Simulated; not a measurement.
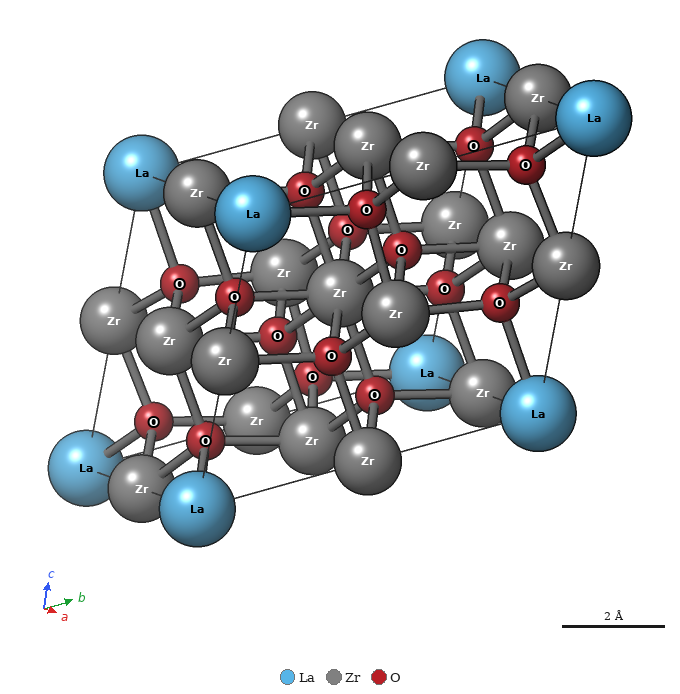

Fig. 1: The structure (ball-and-stick view of the cell of the calculation, seen slightly off an axis).

## LaZr$_{7}$O$_{16}$ (charge −1): field-gradient calculation (part 1 of 2)

- system: LaZr$_{7}$O$_{16}$ (defect cell, 24 atoms in the cell, total charge −1)
- method: DFT, r2SCAN, plane-wave PAW, default files, scalar-relativistic, no spin polarisation

It belongs to a series of runs on one base structure; here: La on a Zr site, charge -1, r2SCAN at the relaxed positions.

### What the program printed
```
La: projections on atomic orbitals take those of the free atom [Kr 4d10] 4f0 5s2 5p6 5d1 6s2, of charge +0.00 (hamiltonian.pseudopotentials.projection_atoms); the dataset's partial waves leave at most 1.9e-5 of an orbital's norm unspanned inside its sphere
Zr, La: output.efg is read without spin–orbit coupling, which moves field gradients at and beside such atoms by some per cent and up to a factor of two; PAW files take it under magnetization.noncollinear and magnetization.spin_orbit
Engine: dft, aarch64-unknown-linux-gnu
Pseudopotentials: kind: paw
Pseudopotential: La, paw, valence charge 11, recommended cutoff 500 eV (meta_gga), La.paw
Pseudopotential: Zr, paw, valence charge 12, recommended cutoff 500 eV (meta_gga), Zr.paw
Pseudopotential: O, paw, valence charge 6, recommended cutoff 500 eV (meta_gga), O.paw
Functional definition: r2SCAN
  parameter k0 = 0.174
  parameter k1 = 0.065
  parameter a1 = 4.9479
  exchange = r2scan_x(k0 = k0, k1 = k1, a1 = a1)
  correlation = r2scan_c
Crystal: 24 atoms, lattice volume = 263.767 Å³
Basis set: ecut = 500 eV, 6735 PW (Γ), exchange–correlation on 216×216×216 points (64 copies of the dense FFT grid, shifted against one another)
Bands: 120, of which v1, the nominal top of the filled ones, is band 96 counted from 1 (95 counted from 0)
Symmetry: 48 space group operations
Space group: Fm-3m (ITA 225), of the structure as read, at distance tolerance 6.4e-5 Å
k-points: 4 of 27
Non-local potential: La, projectors of the file, l = 0: 3, l = 1: 2, l = 2: 2, l = 3: 3
Non-local potential: Zr, projectors of the file, l = 0: 3, l = 1: 2, l = 2: 2, l = 3: 2
Non-local potential: O, projectors of the file, l = 0: 2, l = 1: 2, l = 2: 1
PAW form: soft (Blöchl's): semilocal exchange-correlation on the pseudo side does not see the compensation charge
PAW frozen core: La, regenerated for the run's functional (the file was generated under x = pbe(κ = 0.804, μ = 0.2195149727645171), c = pbe(β = 0.06672455060314922))
PAW frozen core: Zr, regenerated for the run's functional (the file was generated under x = pbe(κ = 0.804, μ = 0.2195149727645171), c = pbe(β = 0.06672455060314922))
PAW frozen core: O, regenerated for the run's functional (the file was generated under x = pbe(κ = 0.804, μ = 0.2195149727645171), c = pbe(β = 0.06672455060314922))
PAW one-centre angular grid: La, 974 points (default); XC on 160 Gauss nodes
PAW one-centre angular grid: Zr, 590 points (default); XC on 160 Gauss nodes
PAW one-centre angular grid: O, 302 points (default); XC on 160 Gauss nodes
Initial density: superposition of atomic densities (neutral atoms scaled as one to the charged cell's electrons: chi_scale 0, normalization atom), corrected by the library's trained network
Initial wavefunctions: pseudopotential atomic-orbital guess
Functional: x = r2scan, c = r2scan; τ floored in thin density (d = 2e-4 eV/Å³)
SCF iter   1: F=—  HF=-44757.771737 eV  |F-HF|=—  |Δ(HF+E_count)|=         —  Δρ=1.57e-2  dr2=9.15e-1  dr2_τ=1.59e0  ethr=1.77e-3  ⟨swp⟩=6.0  Hψ=1652  notcnv=0  defer=20
preconditioner: auto → Resta (q_TF=auto, 2.588 Å⁻¹)  ε∞=4.0  [insulator: Δε(μ)=4.368 eV  Ē_g=17.665 eV  σ=0.010 eV  W_gap=1.00  n_scr=64 (ndim 8)  ℏωp=30.5 eV  f_vac=0.026  D(μ)=0.00/eV (n_scr^D=0)  ε∞_Penn≈4.0]
SCF iter   2: F=—  HF=-44758.411889 eV  |F-HF|=—  |Δ(HF+E_count)|=   6.40e-1  Δρ=7.83e-3  dr2=1.34e-1  dr2_τ=2.16e-2  ethr=4.77e-4  ⟨swp⟩=2.8  Hψ=827  notcnv=0  defer=68
SCF iter   3: F=—  HF=-44758.375129 eV  |F-HF|=—  |Δ(HF+E_count)|=   3.68e-2  Δρ=2.11e-3  dr2=9.61e-3  dr2_τ=1.88e-3  ethr=6.98e-5  ⟨swp⟩=3.0  Hψ=849  notcnv=0  defer=68
SCF iter   4: F=—  HF=-44758.374880 eV  |F-HF|=—  |Δ(HF+E_count)|=   2.49e-4  Δρ=7.26e-4  dr2=9.91e-4  dr2_τ=1.83e-4  ethr=5.01e-6  ⟨swp⟩=3.0  Hψ=813  notcnv=0  defer=68
SCF iter   5: F=—  HF=-44758.375012 eV  |F-HF|=—  |Δ(HF+E_count)|=   1.32e-4  Δρ=2.97e-4  dr2=2.10e-4  dr2_τ=3.72e-5  ethr=5.16e-7  ⟨swp⟩=2.0  Hψ=742  notcnv=0  defer=68
SCF iter   6: F=—  HF=-44758.374989 eV  |F-HF|=—  |Δ(HF+E_count)|=   2.23e-5  Δρ=7.57e-5  dr2=1.16e-5  dr2_τ=1.11e-6  ethr=1.09e-7  ⟨swp⟩=2.0  Hψ=718  notcnv=0  defer=68
SCF iter   7: F=—  HF=-44758.374843 eV  |F-HF|=—  |Δ(HF+E_count)|=   1.47e-4  Δρ=2.46e-5  dr2=1.58e-6  dr2_τ=1.23e-7  ethr=6.06e-9  ⟨swp⟩=2.0  Hψ=864  notcnv=0  defer=68
SCF iter   8: F=-44758.374842 eV  HF=-44758.374842 eV  |F-HF|=2.20e-8  |Δ(HF+E_count)|=   2.69e-7  Δρ=4.67e-6  dr2=4.95e-8  dr2_τ=7.59e-9  ethr=5.21e-11  ⟨swp⟩=11.8  Hψ=2560  notcnv=0
SCF 1 converged in 8 iterations: F = -44758.374842 eV  dr2 = 4.95e-8
  greatest PAW one-centre occupation: 0.991 electrons in one spin orbital (limit 2), on the Zr atom at site 7 (counted from 0), in its partial waves of l = 1
SCF converged after 8 iterations
Free energy (F): -44758.374842 eV
Harris-Foulkes:  -44758.374842 eV  (|F-HF|=2.20e-8)
Internal energy: -44758.374842 eV  (E = F + TS)
E sigma→0 (E₀):  -44758.374842 eV
Fermi energy:    14.145685 eV
--- Per-component energies (eV) ---
  E_band       = -457.708212
  E_kinetic    = 5423.737860
  E_local      = -8841.136505  (includes V_loc(G=0)·N_el)
  E_nonlocal   = 1380.977651
  E_hartree    = 2987.134087
  E_xc         = -2439.504256
  E_vxc        = -3385.813780  (∫ρ·V_xc dr)
  E_paw        = -28790.444764  (= ΣΔE_a)
  E_vpaw       = -1213.071856  (= ΣTr[D̂ρ^β])
  E_aug_tail   = 0.017466  (compensation charges beyond the density's cutoff)
  E_vtau       = 203.308686  (kinetic-family band-sum trace: ∫τ·v_τ [+ j·A + Jᵃ·Aᵃ] dr)
  E_ewald      = -14477.560649
  E_core_change = -1.595734  (= ΣΔE_core)
  E_smearing   = -0.000000  (= −TS)
  E_closure    = 0.000000  (closes the sum)
  E_deformation_potential = -22.327082  (in the stress; not in F)
  Σ components = -44758.374842   (vs F -44758.374842, Δ=0.00e0)
--- Forces (eV/Å), atoms counted from 1 ---
  atom   1  La    -0.00000000     0.00000000    -0.00000000
  atom   2  Zr     0.00000000    -0.00000000     0.00000000
  atom   3  Zr     0.00000000     0.00000000     0.00000000
  atom   4  Zr     0.00000000    -0.00000000    -0.00000000
  atom   5  Zr     0.00000000    -0.00000000     0.00000000
  atom   6  Zr     0.00000000    -0.00000000    -0.00000000
  atom   7  Zr     0.00000000    -0.00000000     0.00000000
  atom   8  Zr     0.00000000    -0.00000000    -0.00000000
  atom   9  O      0.04203385     0.04203385     0.04203385
  atom  10  O     -0.04203385    -0.04203385     0.04203385
  atom  11  O     -0.04203385     0.04203385    -0.04203385
  atom  12  O     -0.00144303     0.00144303     0.00144303
  atom  13  O      0.04203385    -0.04203385    -0.04203385
  atom  14  O      0.00144303    -0.00144303     0.00144303
  atom  15  O      0.00144303     0.00144303    -0.00144303
  atom  16  O     -0.00144303    -0.00144303    -0.00144303
  atom  17  O      0.00144303     0.00144303     0.00144303
  atom  18  O     -0.00144303    -0.00144303     0.00144303
  atom  19  O     -0.00144303     0.00144303    -0.00144303
  atom  20  O     -0.04203385     0.04203385     0.04203385
  atom  21  O      0.00144303    -0.00144303    -0.00144303
  atom  22  O      0.04203385    -0.04203385     0.04203385
  atom  23  O      0.04203385     0.04203385    -0.04203385
  atom  24  O     -0.04203385    -0.04203385    -0.04203385
  max |Σ_I F_I| component: 7.63e-17 eV/Å
--- Stress (GPa, compression-positive) ---
        8.280981       0.000000      -0.000000
       -0.000000       8.280981       0.000000
        0.000000      -0.000000       8.280981
  P = ⅓ Tr σ = 8.2810 GPa (82.810 kbar)
--- PAW observables at the nuclei: V_zz in 10²¹ V/m², potentials from the cell's mean, atoms counted from 1 ---
  atom   1  La V_zz =    -0.000000   η = 0.0000   by run symmetry: forbidden   C_q = -0.0000 MHz
            electrostatic potential = -9880.127416 V   contact ρ = 2245810.667889 e/Å³
  atom   2  Zr V_zz =    -3.432403   η = 0.7924   by run symmetry: allowed   C_q = +14.6071 MHz
            electrostatic potential = -5926.374530 V   contact ρ = 490167.800219 e/Å³
  atom   3  Zr V_zz =    -3.432403   η = 0.7924   by run symmetry: allowed   C_q = +14.6071 MHz
            electrostatic potential = -5926.374530 V   contact ρ = 490167.800219 e/Å³
  atom   4  Zr V_zz =    -3.432403   η = 0.7924   by run symmetry: allowed   C_q = +14.6071 MHz
            electrostatic potential = -5926.374530 V   contact ρ = 490167.800219 e/Å³
  atom   5  Zr V_zz =    -3.432403   η = 0.7924   by run symmetry: allowed   C_q = +14.6071 MHz
            electrostatic potential = -5926.374530 V   contact ρ = 490167.800219 e/Å³
  atom   6  Zr V_zz =    -3.432403   η = 0.7924   by run symmetry: allowed   C_q = +14.6071 MHz
            electrostatic potential = -5926.374530 V   contact ρ = 490167.800219 e/Å³
  atom   7  Zr V_zz =    -3.432403   η = 0.7924   by run symmetry: allowed   C_q = +14.6071 MHz
            electrostatic potential = -5926.374530 V   contact ρ = 490167.800219 e/Å³
  atom   8  Zr V_zz =    +0.000000   η = 0.0000   by run symmetry: forbidden   C_q = -0.0000 MHz
            electrostatic potential = -5927.009849 V   contact ρ = 490169.776319 e/Å³
  atom   9  O  V_zz =    -1.796258   η = 0.0000   by run symmetry: allowed   C_q = +1.1110 MHz
            electrostatic potential = -629.852453 V   contact ρ = 2151.666150 e/Å³
  atom  10  O  V_zz =    -1.796258   η = 0.0000   by run symmetry: allowed   C_q = +1.1110 MHz
            electrostatic potential = -629.852453 V   contact ρ = 2151.666150 e/Å³
  atom  11  O  V_zz =    -1.796258   η = 0.0000   by run symmetry: allowed   C_q = +1.1110 MHz
            electrostatic potential = -629.852453 V   contact ρ = 2151.666150 e/Å³
  atom  12  O  V_zz =    -1.606369   η = 0.0000   by run symmetry: allowed   C_q = +0.9936 MHz
            electrostatic potential = -630.125703 V   contact ρ = 2151.492965 e/Å³
  atom  13  O  V_zz =    -1.796258   η = 0.0000   by run symmetry: allowed   C_q = +1.1110 MHz
            electrostatic potential = -629.852453 V   contact ρ = 2151.666150 e/Å³
  atom  14  O  V_zz =    -1.606369   η = 0.0000   by run symmetry: allowed   C_q = +0.9936 MHz
            electrostatic potential = -630.125703 V   contact ρ = 2151.492965 e/Å³
  atom  15  O  V_zz =    -1.606369   η = 0.0000   by run symmetry: allowed   C_q = +0.9936 MHz
            electrostatic potential = -630.125703 V   contact ρ = 2151.492965 e/Å³
  atom  16  O  V_zz =    -1.606369   η = 0.0000   by run symmetry: allowed   C_q = +0.9936 MHz
            electrostatic potential = -630.125703 V   contact ρ = 2151.492965 e/Å³
  atom  17  O  V_zz =    -1.606369   η = 0.0000   by run symmetry: allowed   C_q = +0.9936 MHz
            electrostatic potential = -630.125703 V   contact ρ = 2151.492965 e/Å³
  atom  18  O  V_zz =    -1.606369   η = 0.0000   by run symmetry: allowed   C_q = +0.9936 MHz
            electrostatic potential = -630.125703 V   contact ρ = 2151.492965 e/Å³
  atom  19  O  V_zz =    -1.606369   η = 0.0000   by run symmetry: allowed   C_q = +0.9936 MHz
            electrostatic potential = -630.125703 V   contact ρ = 2151.492965 e/Å³
  atom  20  O  V_zz =    -1.796258   η = 0.0000   by run symmetry: allowed   C_q = +1.1110 MHz
            electrostatic potential = -629.852453 V   contact ρ = 2151.666150 e/Å³
  atom  21  O  V_zz =    -1.606369   η = 0.0000   by run symmetry: allowed   C_q = +0.9936 MHz
            electrostatic potential = -630.125703 V   contact ρ = 2151.492965 e/Å³
  atom  22  O  V_zz =    -1.796258   η = 0.0000   by run symmetry: allowed   C_q = +1.1110 MHz
            electrostatic potential = -629.852453 V   contact ρ = 2151.666150 e/Å³
  atom  23  O  V_zz =    -1.796258   η = 0.0000   by run symmetry: allowed   C_q = +1.1110 MHz
            electrostatic potential = -629.852453 V   contact ρ = 2151.666150 e/Å³
  atom  24  O  V_zz =    -1.796258   η = 0.0000   by run symmetry: allowed   C_q = +1.1110 MHz
            electrostatic potential = -629.852453 V   contact ρ = 2151.666150 e/Å³
--- Band table (eV) ---
```

Time and hardware: the run behind this (24 atoms in its input) took 37 s of wall time on one thread of Arm Neoverse V2. Launch command: `dft run input.yaml --threads 1 --pin off --max-ram 2560MiB --backend cpu --events-out ev --progress --plain --runs-dir out`. The host was shared, and the program was a development build.
